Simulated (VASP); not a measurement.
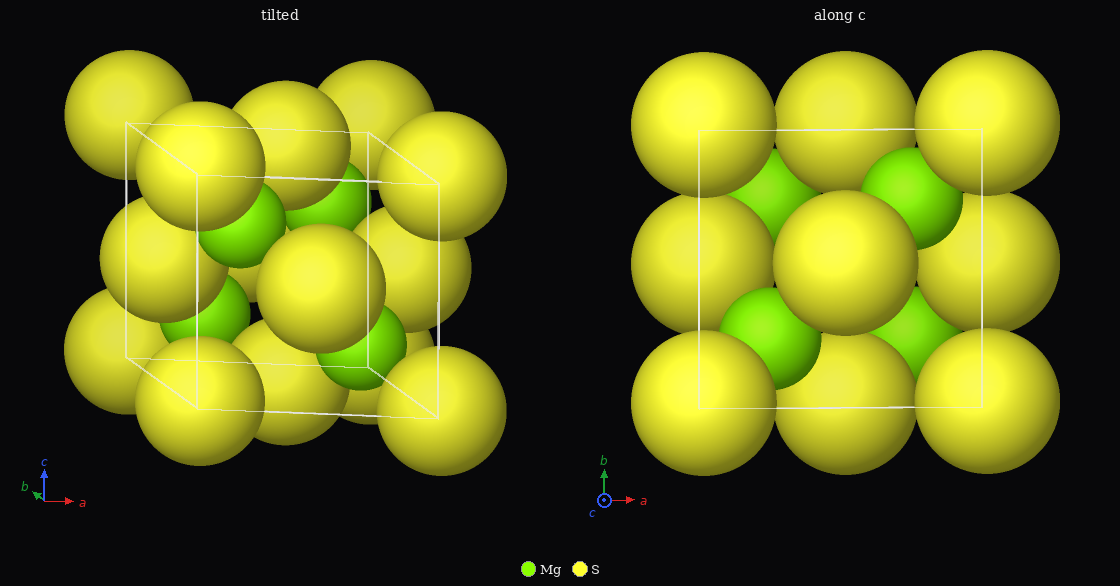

Shown here is a space-filling view of the crystal, taken slightly off an axis and along the c axis. Atoms at the boundary of the drawn cell (a repeat of the simulation cell) (the box) are drawn once for each face, edge or corner they touch.

MgS, a = 5.86 Å, b = 5.72 Å, c = 5.55 Å, α = 90.41°, β = 96.01°, γ = 89.55°.

Level of theory and settings: DFT, PBE, plane waves, PAW in VASP 6.6.1, a basis cut at 520 eV, k-points about 0.33 Å⁻¹ apart, Fermi-Dirac smearing of 0.02 eV.

> What is the band gap, if any?

A semiconductor at this level, with a gap of 2.76 eV, direct.

> What is the pressure at this volume?

The computed pressure is 0.2 GPa (compressed: it would expand). The stress isn't hydrostatic: its largest component is 3.5 GPa in size.

Origin of the cell: a structure type filled with these elements by a generator (whether the compound takes this form wasn't checked). Earlier steps of the study may have refined or changed the cell and positions. An electronic-structure calculation with VASP was run on it.

At this level of theory the cell isn't at rest (force components up to 0.8 eV/Å), so its distances can differ from those at equilibrium, the more so the softer the solid.

Timing: the PBE single point behind this (2 atoms in its input) took 23 s (wall time) on one MPI rank of Intel Xeon 6975P-C. Launch command: `mpirun -np 1 vasp_std`. The host was shared with other jobs.
